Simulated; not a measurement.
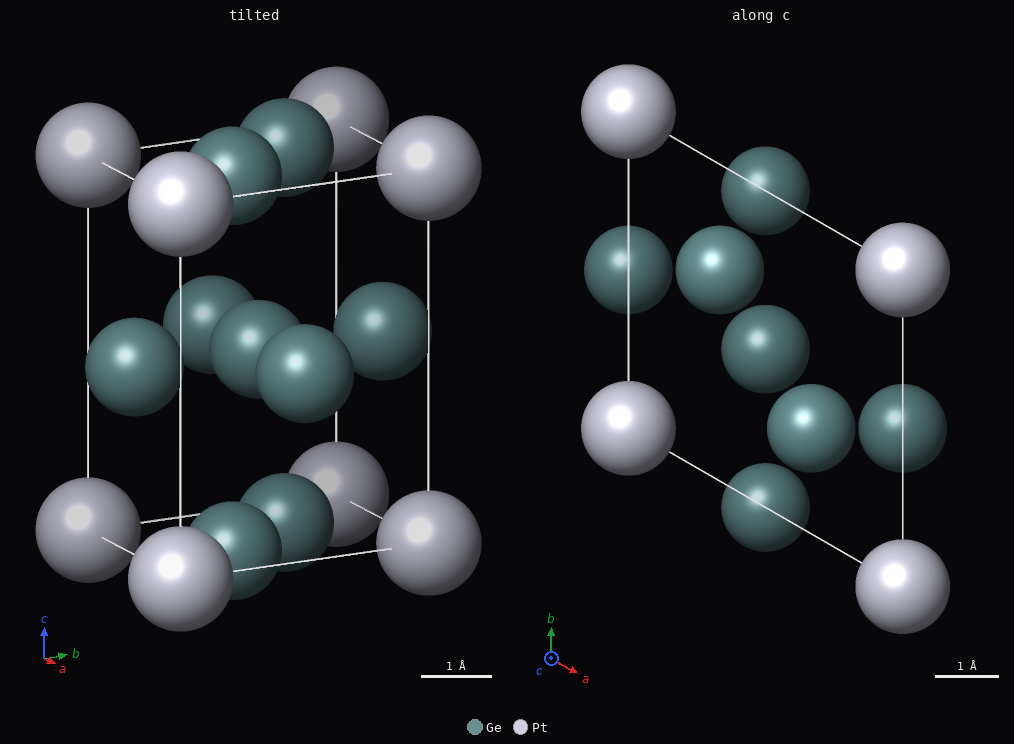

We look at a spheres-only model of the crystal slightly off an axis and along the c axis. The edges of the conventional unit cell are marked. Cell: a = 5.07 Å, b = 5.07 Å, c = 5.45 Å, α = 90.00°, β = 90.00°, γ = 120.00°.

The model was built from a structure type filled with these elements by a generator (whether the compound takes this form wasn't checked). Earlier steps of the study may have refined or changed the cell and positions. It went into a calculation with the program.

> State composition, symmetry and coordination.

The solid is Ge$_{5}$Pt. The atoms follow space group P6/mmm (No. 191); the Bravais lattice is primitive hexagonal. Type of structure: CaCu₅ type. In the cell are 5 Ge, 1 Pt, which makes 1 formula unit. Each Pt has six Ge at about 2.9 Å. Ge takes two kinds of site: 2c with three Pt in a trigonal planar arrangement at about 2.9 Å; 3g with four Ge at about 2.5 Å.

Calculation details: DFT PBE, scalar-relativistic, plane waves, PAW; wavefunction cutoff 420 eV, a 12×12×8 mesh of k-points, Gaussian smearing of 0.1 eV, no spin polarisation.

> Is it a metal or an insulator at this level of theory?

No gap: in this calculation bands cross the Fermi level.

> What are the atomic charges by Bader's partition?

Ge +0.08 to +0.15 e; Pt -0.53 e.

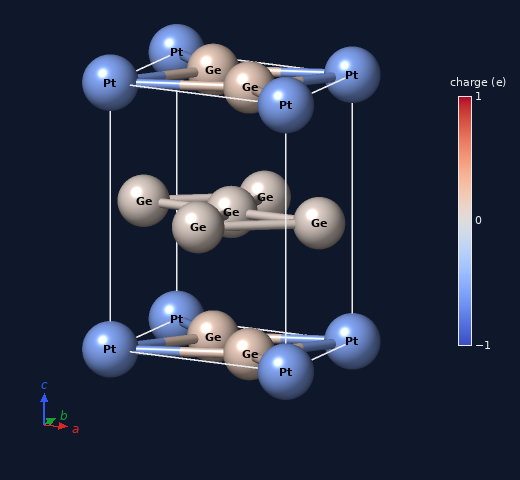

The atoms coloured by those charges. The run's cell of 6 atoms is drawn.

> Does the calculation find this structure at rest?

Yes. All forces vanish to within 0.01 eV/Å. The pressure is 0.0 GPa, close to zero.

Cost: the PBE single point behind this (6 atoms in its input) took 86 s of wall time on one thread of Intel Xeon 6975P-C (Granite Rapids), with a peak memory of 1 GiB. Command: `dft run input.yaml --threads 1 --pin off --max-ram 2560MiB --backend cpu --events-out ev --progress --plain --runs-dir out`. The host was shared with other jobs. The program was a development build.
